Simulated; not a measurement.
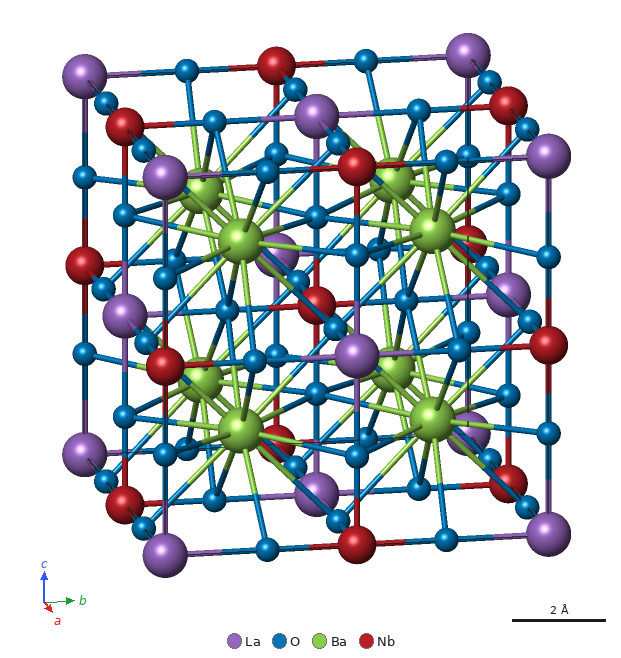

Figure: ball-and-stick view slightly off an axis. Lines trace the edges of the conventional unit cell. Cell: a = 8.52 Å, b = 8.52 Å, c = 8.52 Å, α = 90.00°, β = 90.00°, γ = 90.00°.

About the cell: it is a generated cell, made by putting these elements into a known structure type (the compound may or may not exist in this form), and it is unrelaxed. It was the input of a calculation with the program.

Q: Describe the arrangement of the atoms.

A: It has the composition Ba₂LaNbO₆. Space group Fm-3m (No. 225), lattice face-centred cubic. Its structure type: double perovskite (elpasolite, K₂NaAlF₆ type). Atoms per cell: 40 (8 Ba, 4 La, 4 Nb, 24 O). Each La atom is coordinated by six O in an octahedral arrangement at about 2.3 Å. Each O is bonded to four Ba, one La and one Nb in a distorted octahedral arrangement (about 3.0 Å to Ba, 2.3 Å to La, 2.0 Å to Nb). About every Ba there are twelve O in a cuboctahedral arrangement at about 3.0 Å. Each Nb atom is coordinated by six O in an octahedral arrangement at about 2.0 Å. The bonds build a three-dimensional framework.

All computed values are from DFT, PAW plane waves, PBE0. Settings: a 420 eV plane-wave basis, k-points about 0.64 Å⁻¹ apart, Fermi-Dirac smearing of 0.1 eV, no spin polarisation.

Q: What is the electronic character?

A: An insulator at this level, with a gap of 5.23 eV on the k-mesh.

Q: Predict the Bader charges.

A: Ba +1.62 e; La +2.12 e; Nb +2.94 e; O -1.38 e.

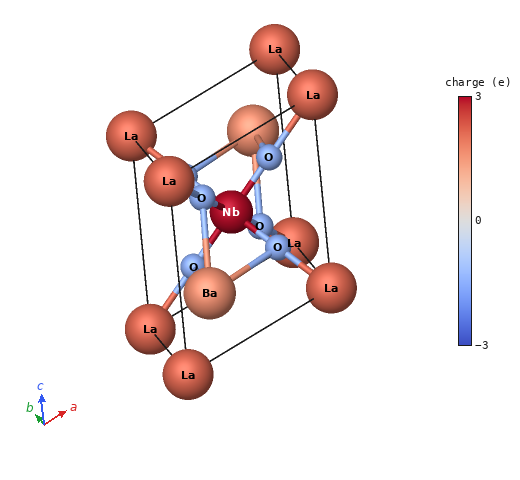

The atoms coloured by those charges. The run's cell of 10 atoms is drawn, so axes and origin can differ from the first picture.

Q: Is the structure in equilibrium?

A: No. The largest force is 1.39 eV/Å, on O. The pressure is 7.6 GPa, so the cell would expand.

The run behind this (10 atoms in its input) needed 99 s of wall time on 2 threads (processor not recorded). The program was a development build.
